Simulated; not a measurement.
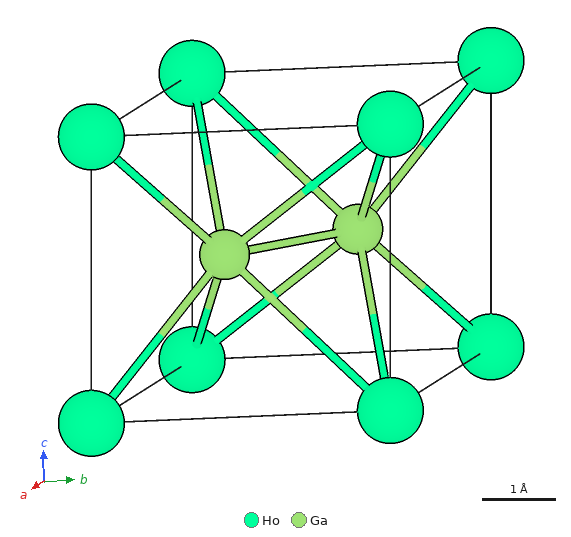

A ball-and-stick rendering, viewed slightly off an axis. The edges of the unit cell are marked.

Unit-cell dimensions: a = 4.203 Å, b = 4.226 Å, c = 4.076 Å, α = 90.04°, β = 89.98°, γ = 120.47°.

Sticks mark Ga–Ga up to 2.71 Å, Ga–Ho up to 3.54 Å (cut-off distances).

What is the chemical formula?

HoGa$_{2}$. The cell holds 1 Ho, 2 Ga, counting shared atoms by their share.

How is the structure connected?

The bonds build a three-dimensional framework.

What pseudo-symmetry does the cell have?

Strictly the space group is P2/m (No. 10, within 0.01 Å). It is a distorted form of a primitive hexagonal structure, space group P6/mmm (No. 191) within 0.25 Å: AlB₂ type.

Origin of the cell: a structure type known for this compound. The cell was then strained or its atoms displaced on purpose. It was set up as input for a calculation with the program.

Cost: the PBE+U single point behind this (3 atoms in its input) was stopped at its time limit after 71 s of wall time on 2 threads of Intel Xeon Platinum 8175M (Skylake/Cascade Lake), with a peak memory of 1.1 GiB. The host was shared with other jobs. The program was a development build.
